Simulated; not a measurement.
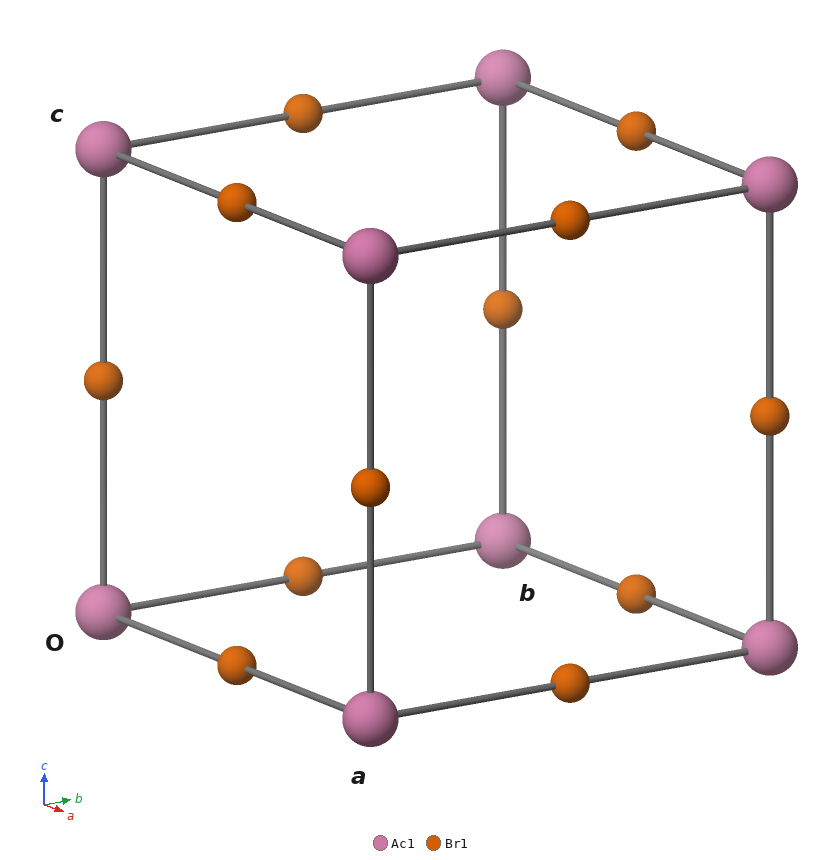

Crystal: AcBr₃, the input geometry of an electronic-structure calculation (not necessarily at equilibrium); the starting structure was generated, so it need not be a known form of this composition. One unit cell; atoms that symmetry makes equivalent share a colour (atoms on faces, edges and corners are repeated). All values are computed from the atomic coordinates in the standard setting (tolerance 0.002 Å).

a = 6.454 Å, b = 6.454 Å, c = 6.454 Å, α = 90.00°, β = 90.00°, γ = 90.00°; space group Pm-3m (No. 221).

One atom of each site: Ac1 (0, 0, 0); Br1 (1/2, 0, 0).

Q: Give the multiplicity, Wyckoff letter and site symmetry of each site.

A:
```tsv
site	Wyckoff	symmetry
Ac1	1a	m-3m
Br1	3d	4/mm.m
```

Q: How many free positional parameters does the structure have?

A: 0: Ac1 0, Br1 0.

Run time: the PBE single point behind this (4 atoms in its input) took 15 s on 2 threads (processor not recorded). The program was a development build.
